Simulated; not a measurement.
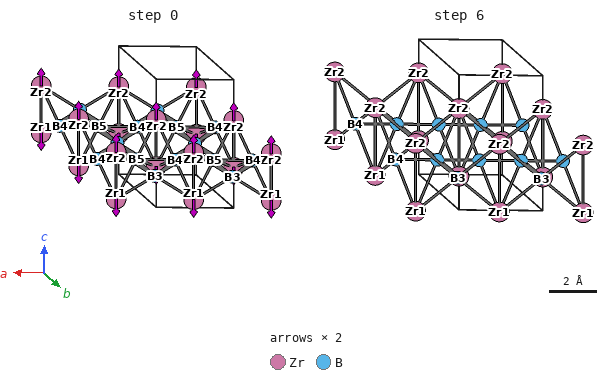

The structure of crystalline Zr2B3 (a generated structure, set up in P6/mmm) (coarse preliminary run) before (left) and after (right) a relaxation, at one scale. The purple arrows give the displacements (the part carried along by the change of the cell is left out), 2 times their true length.

Style: ball-and-stick. Shown: the cell of the calculation, repeated 2 × 2 × 1 with one cell outlined, from a free direction.

Computed with DFT PBE, scalar-relativistic, plane waves, PAW.

The input:
```yaml
crystal:
  lattice:
    - [3.30653542, 0.0, 0.0]
    - [-1.65326771, 2.86354367, 0.0]
    - [0.0, 0.0, 6.2578578]
  atoms:
    - { symbol: Zr, position: [0.0, 0.0, 0.31721567] }
    - { symbol: Zr, position: [0.0, 0.0, 0.68278433] }
    - { symbol: B, position: [0.5, 0.0, 0.5] }
    - { symbol: B, position: [0.0, 0.5, 0.5] }
    - { symbol: B, position: [0.5, 0.5, 0.5] }
basis:
  ecutwfc: 420
kpoints:
  mp_grid: { grid: [6, 6, 4] }
hamiltonian:
  xc: pbe
scf:
  occupations: { method: gaussian, width: 0.1 }
  lower_state_search: "off"
output:
  forces: true
  stress: true
  eigenvalues: true
relax:
  adjacent_minimum: "off"
  f_tol: 0.04
  max_steps: 70
  cell: { stress_tol: 0.4 }
```

Run as
```bash
dft run input.yaml --threads 1 --pin off --max-ram 2560MiB --backend cpu --events-out ev --progress --plain --runs-dir out
```

Question: What changed between the two?

Answer: After 5 accepted moves (6 points after the start) the energy has fallen by 12.068 eV per cell of the calculation. Largest force component: 24 eV/Å at the start, 0.02 eV/Å at the end. The pressure goes from 129.51 to 0.28 GPa. The SCF was repeated once at an unchanged geometry on a basis and grid sized afresh for the cell, which shifted the energy by 25.9 meV per cell of the calculation at most. The largest moves relative to the cell, 0.45 Å, are those of Zr1 and Zr2. Zr2 goes along +c. B stays in place. The drawn cell changes as follows: a = b 3.307 → 3.571 Å (+8.0 %), c 6.258 → 6.587 Å (+5.3 %); the volume changes by +22.7 %. Some distances before and after: Zr1–Zr2 2.288 → 3.307 Å, Zr1–Zr2 (another image) 3.970 → 3.280 Å, Zr1–B3 2.010 → 2.433 Å, Zr1–Zr1 3.307 → 3.571 Å. New near contacts form, among them: Zr1–Zr2 (3.97 → 3.28 Å). The space group stays P6/mmm (No. 191).

Timing: the PBE cell relaxation behind this (5 atoms in its input) took 13 s on one thread of Intel Xeon at 2.7 GHz, with a peak memory of 0.38 GiB. The host was shared with other jobs. The program was a development build.
